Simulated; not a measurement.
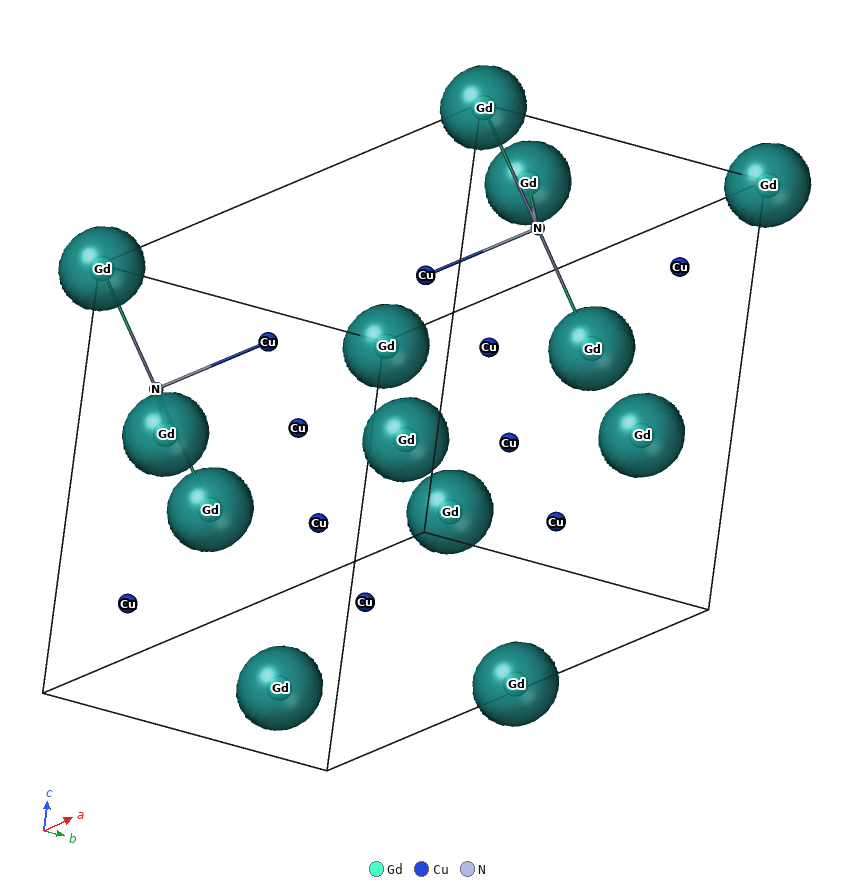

The picture shows: Gd8Cu8N (cell with a defect). Isosurfaces of the spin density (up minus down) at +1 (teal) and −1 e/Å³ (pink), seen at an oblique angle. Sticks mark near contacts.

Built by placing these elements on a known structure type; spin-polarised.

Level of theory: DFT PBE, scalar-relativistic, plane waves, PAW.

The density is the valence pseudo-density of a PAW calculation; it isn't the true density close to the nuclei.

Q: Where is the spin, and how is it ordered?

A: The spin density sits on Gd: +7.0 μB (×4) and +6.8 μB (×4) in one cell of 17 atoms: parallel moments (a ferromagnetic arrangement) in this solution. The cell of the calculation (17 atoms) carries 57.0 μB of net spin moment. Only one sign reaches the isovalue.

Timing: the PBE relaxation behind this (17 atoms in its input) took 21 min of wall time on 8 threads of Arm Neoverse V2, with a peak memory of 5.4 GiB. The host was shared, and the program was a development build.
